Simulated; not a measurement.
# Energy of Ti along an even scaling of the cell

System: Ti (Im-3m, 1 atom in the cell).
Method: DFT, r2SCAN, plane waves (500 eV) with PAW, scalar-relativistic, spin-polarised.

The 6 runs differ only in the geometry, by an even scaling of the cell at fixed fractional positions.

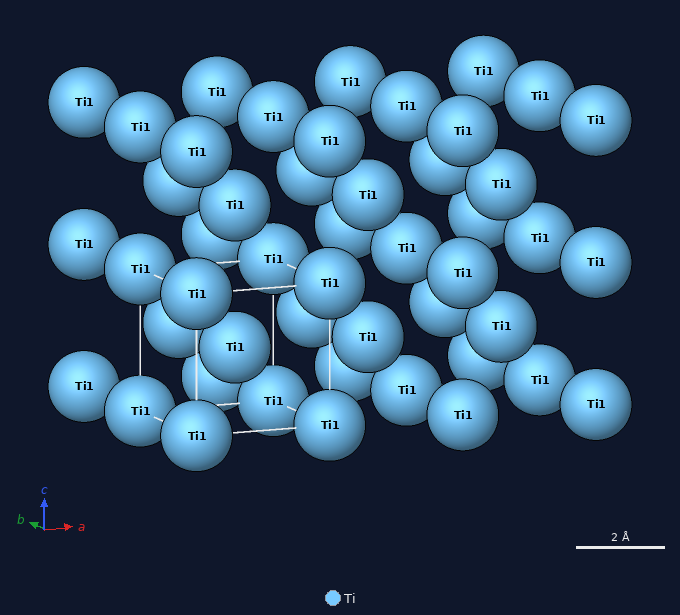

Figure 1. The structure of run 4 (spheres-only view of the cell 2 times as large as that of the calculation, set on its symmetry axes, repeated 3 × 2 × 2, seen slightly off an axis; atoms are numbered from 1 in the order of the input).

## Input of run 4
```yaml
crystal:
  lattice:
    - [-1.6478810356, 1.6478810356, 1.6478810356]
    - [1.6478810356, -1.6478810356, 1.6478810356]
    - [1.6478810356, 1.6478810356, -1.6478810356]
  atoms:
    - { symbol: Ti, position: [0.0, 0.0, 0.0], spin: 1.059 }
hamiltonian:
  xc: r2scan
  pseudopotentials:
    kind: paw
    paw:
      Ti: "pseudopotentials/Ti.paw"
basis:
  ecutwfc: 500
  fft_grid_basis: typed
kpoints:
  mp_grid: { grid: [15, 15, 15], shift: [0, 0, 0] }
magnetization:
  spin_polarized: true
scf:
  occupations: { method: fermi_dirac, width: 0.05 }
  lower_state_search: "off"
output:
  stress: true
```

Command:
```bash
dft run input.yaml --threads 2 --pin off --max-ram 6144MiB --backend cpu --events-out ev --progress --plain --runs-dir out
```

Lattice vectors (Å) and fractional positions of run 4:
```
  -1.647881    1.647881    1.647881
   1.647881   -1.647881    1.647881
   1.647881    1.647881   -1.647881
Ti  0.000000  0.000000  0.000000
```

Run 5 differs from it as follows:
```diff
-    - [-1.6478810356, 1.6478810356, 1.6478810356]
-    - [1.6478810356, -1.6478810356, 1.6478810356]
-    - [1.6478810356, 1.6478810356, -1.6478810356]
+    - [-1.6695661676, 1.6695661676, 1.6695661676]
+    - [1.6695661676, -1.6695661676, 1.6695661676]
+    - [1.6695661676, 1.6695661676, -1.6695661676]
```

## Results, with one run withheld

| run | volume per atom (Å³) | free energy per atom, from the lowest run given (meV) | pressure (GPa) |
| --- | --- | --- | --- |
| 1 | 15.751 | 92.37 | 14.90 |
| 2 | 16.467 | 38.86 | 9.15 |
| 3 | 17.183 | 9.35 | 4.24 |
| 4 | 17.899 | 0.00 | 0.02 |
| 5 | 18.615 | ? | ? |
| 6 | 19.331 | 31.85 | −6.75 |

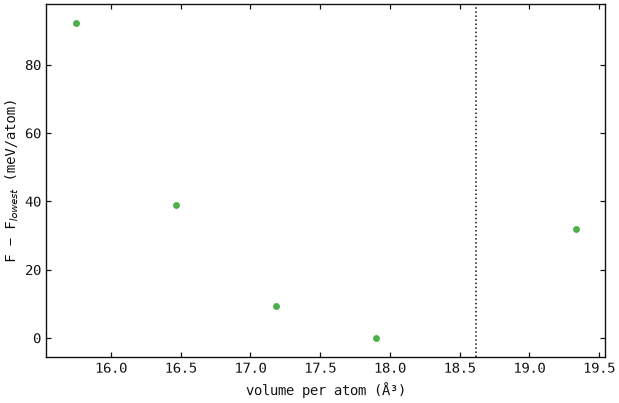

Figure 2. Free energy per atom of the runs given; the dotted line marks run 5.

Fit the runs given and predict run 5.

A cubic polynomial in V^(−2/3) (the Birch–Murnaghan form), fitted to the 5 runs given, misses them by at most 0.09 meV per atom. With x = V^(−2/3) − 0.14976 Å⁻², it reads F = 7.4702 + 4077.5 x + 5.5147e+05 x² − 2.3737e+06 x³ (meV per atom). At run 5 it gives 8.40 meV per atom, and the run itself gives 8.38. The slope of the fit gives a pressure −dF/dV of −3.64 GPa there, and the run prints −3.66 GPa. The fit has its minimum at 17.898 Å³ per atom, where V d²F/dV² gives 98.1 GPa: the bulk modulus at this level, since symmetry fixes the shape and the positions.

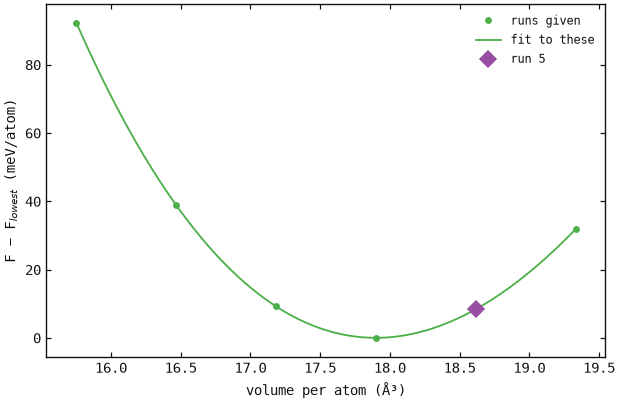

Figure 3. The fit and the withheld run.

## Output, shortened to warnings, some set-up lines, iterations and results (run 5)
```
Basis set: ecut = 500 eV, 459 PW (Γ), exchange–correlation on 96×96×96 points (64 copies of the dense FFT grid, shifted against one another)
Symmetry: 48 space group operations
k-points: 120 of 3375
Initial density: superposition of atomic densities (chi_scale 0.1, normalization cell)
[...]
SCF iter   1: F=-2503.854757 eV  HF=-2504.301796 eV  |F-HF|=4.47e-1  |Δ(HF+E_count)|=         —  Δρ=6.30e-2 (↑6.30e-2 ↓1.49e-2)  dr2=7.77e-1  dr2_τ=9.69e-3  dr2_m=2.00e-1  …
SCF iter   2: F=-2504.215898 eV  HF=-2504.194147 eV  |F-HF|=2.18e-2  |Δ(HF+E_count)|=   1.08e-1  Δρ=2.48e-2 (↑2.48e-2 ↓1.59e-2)  dr2=6.21e-2  dr2_τ=2.83e-3  dr2_m=6.20e-2  …
SCF iter   3: F=-2504.246667 eV  HF=-2504.210777 eV  |F-HF|=3.59e-2  |Δ(HF+E_count)|=   1.66e-2  Δρ=1.41e-2 (↑1.07e-2 ↓1.41e-2)  dr2=4.25e-3  dr2_τ=1.03e-3  dr2_m=2.46e-2  …
SCF iter   4: F=-2504.267454 eV  HF=-2504.258983 eV  |F-HF|=8.47e-3  |Δ(HF+E_count)|=   4.82e-2  Δρ=5.22e-3 (↑5.22e-3 ↓4.87e-3)  dr2=2.31e-4  dr2_τ=1.82e-4  dr2_m=4.21e-3  …
SCF iter   5: F=-2504.277570 eV  HF=-2504.272119 eV  |F-HF|=5.45e-3  |Δ(HF+E_count)|=   1.31e-2  Δρ=5.18e-3 (↑5.18e-3 ↓3.90e-3)  dr2=5.80e-4  dr2_τ=1.80e-4  dr2_m=3.43e-3  …
[... 6 lines ...]
SCF iter  12: F=-2504.287073 eV  HF=-2504.287062 eV  |F-HF|=1.05e-5  |Δ(HF+E_count)|=   3.66e-4  Δρ=5.88e-5 (↑5.07e-5 ↓5.88e-5)  dr2=5.90e-7  dr2_τ=1.40e-8  dr2_m=4.40e-8  …
SCF iter  13: F=-2504.287074 eV  HF=-2504.287069 eV  |F-HF|=4.54e-6  |Δ(HF+E_count)|=   6.59e-6  Δρ=2.66e-5 (↑2.66e-5 ↓2.55e-5)  dr2=1.94e-7  dr2_τ=3.41e-9  dr2_m=2.09e-9  …
SCF iter  14: F=-2504.287074 eV  HF=-2504.287073 eV  |F-HF|=6.47e-7  |Δ(HF+E_count)|=   4.15e-6  Δρ=1.34e-5 (↑1.34e-5 ↓9.78e-6)  dr2=1.48e-8  dr2_τ=1.31e-9  dr2_m=1.30e-8  …
SCF iter  15: F=-2504.287074 eV  HF=-2504.287074 eV  |F-HF|=5.57e-8  |Δ(HF+E_count)|=   6.47e-7  Δρ=2.56e-6 (↑2.56e-6 ↓1.67e-6)  dr2=5.03e-10  dr2_τ=7.34e-11  dr2_m=5.05e-10  …
SCF 1 converged in 15 iterations: F = -2504.287074 eV  dr2 = 5.03e-10
this state was not tested for a lower state beside it, because the mixer in use, unlike msr1, does not test its closes by its own steps (another_mixer; see scf.mixing.algorithm and scf.lower_state_search)
SCF converged after 15 iterations
Magnetization: 1.4936 μB (6.7468 up, 5.2532 down)
Absolute magnetization: 1.4937 μB (∫|ρ↑−ρ↓|, with the PAW one-centre terms)
Spin contamination: 0.0089 ħ² per cell (⟨S²⟩ above its minimum at these occupations)
Per-site moments (μB) at R_I (Å): [(1.1078390479251885, 1.192856539413518)]
Free energy (F): -2504.287074 eV
Harris-Foulkes:  -2504.287074 eV  (|F-HF|=5.57e-8)
Internal energy: -2504.277228 eV  (E = F + TS)
E sigma→0 (E₀):  -2504.282151 eV
Entropy (-TS):   -0.009846 eV (-9.846 meV/atom)
Fermi energy:    12.157420 eV
--- Per-component energies (eV) ---
  E_band       = -182.650118
  E_kinetic    = 271.520345
  E_local      = -849.592318  (includes V_loc(G=0)·N_el)
  E_nonlocal   = 8.043034
  E_hartree    = 345.543389
  E_xc         = -92.530695
  E_vxc        = -132.432516  (∫ρ·V_xc dr)
  E_paw        = -1057.054089  (= ΣΔE_a)
  E_vpaw       = -180.526644  (= ΣTr[D̂ρ^β])
  E_aug_tail   = 0.000086  (compensation charges beyond the density's cutoff)
  E_vtau       = 9.251711  (kinetic-family band-sum trace: ∫τ·v_τ [+ j·A + Jᵃ·Aᵃ] dr)
  E_ewald      = -1129.953523
  E_core_change = -0.253457  (= ΣΔE_core)
  E_smearing   = -0.009846  (= −TS)
  E_closure    = -0.000000  (closes the sum)
  Σ components = -2504.287074   (vs F -2504.287074, Δ=0.00e0)
--- Stress (GPa, compression-positive) ---
       -3.664605      -0.000000       0.000000
        0.000000      -3.664605       0.000000
        0.000000      -0.000000      -3.664605
  P = ⅓ Tr σ = -3.6646 GPa (-36.646 kbar)
```

Warnings of the run: no lower state was ruled out.

Run times: 6 timed runs behind this (r2SCAN equation of state) took 5.8 to 6.6 s of wall time each (median 6.1 s), on 2 threads of Arm Neoverse V2. The hosts were shared with other jobs. The program was a development build.
